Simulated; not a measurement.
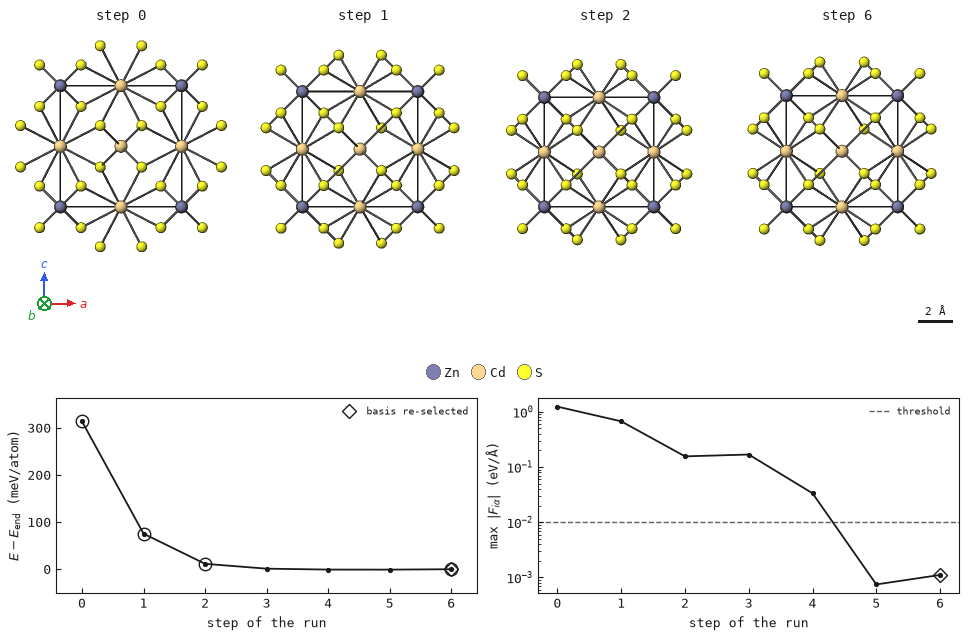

Frames of a relaxation of a crystal of ZnCd$_{3}$S$_{4}$ (built on the NbTl3S4-217 type type), marked on the history of the run. The picture is a ball-and-stick view of the conventional cell (2 times the calculation's cell), seen along the b axis. Lengths and directions refer to the drawn axes.

Method: DFT, PBEsol, plane waves, PAW. Set-up: plane-wave cutoff 420 eV; k-point mesh 4 × 4 × 4; occupations fermi dirac; smearing width 0.03 eV; no spin polarisation; cell and atoms relaxed; force threshold 0.01 eV/Å; at most 120 steps.

### What happens along the run?

After 5 accepted moves (6 points after the start) the energy has fallen by 314 meV per atom. Largest force component: 1.2 eV/Å at the start, 0.0011 eV/Å at the end. Pressure: −5.04 GPa at the start and −0.03 GPa at the end. At 1 point the geometry stayed and the basis and grid were re-selected for the new cell (energy shift of 0.8 meV per atom at most each time). The largest moves relative to the cell, 0.32 Å, are those of S atoms. Zn and Cd stay in place. The volume changes by −22.5 %, with a = b = c 7.257 → 6.664 Å (−8.2 %). Near-neighbour distances that change, for instance: Cd–S 3.597 → 3.131 Å, Cd–S 2.963 → 2.746 Å, S–Zn 2.150 → 2.298 Å. Among the angles between lasting bonds that change: S–Cd–S 72.7° → 86.2°, S–Cd–S 130.5° → 122.2°, Zn–S–Cd 88.9° → 82.2°. The space group stays I-43m (No. 217). Cost: 16 s on 2 threads of AMD EPYC 7R13 Processor (Zen 3), on a shared host, peak memory 0.52 GiB. Energy changes below include the shifts from bases selected anew. From step 0 to 1: S atoms move most (0.17 Å), volume −13.7 %, energy −238 meV per atom. From step 1 to 2: S atoms move most (0.16 Å), volume −14.6 %, energy −64.0 meV per atom. From step 2 to 6: volume +5.0 %, energy −11.5 meV per atom.

```
step  E − E(0), meV/atom  largest force component, eV/Å  pressure, GPa  volume, Å³/atom                      note
   0                0.00                         1.2436          -5.04           23.882                          
   1             -238.37                         0.6743          -3.53           20.614                          
   2             -302.38                         0.1563           4.71           17.609                          
   3             -312.68                         0.1687           0.44           18.542                          
   4             -314.62                         0.0335          -0.18           18.510                          
   5             -314.71                         0.0007           0.00           18.498                          
   6             -313.86                         0.0011          -0.03           18.498  same geometry, new basis
```
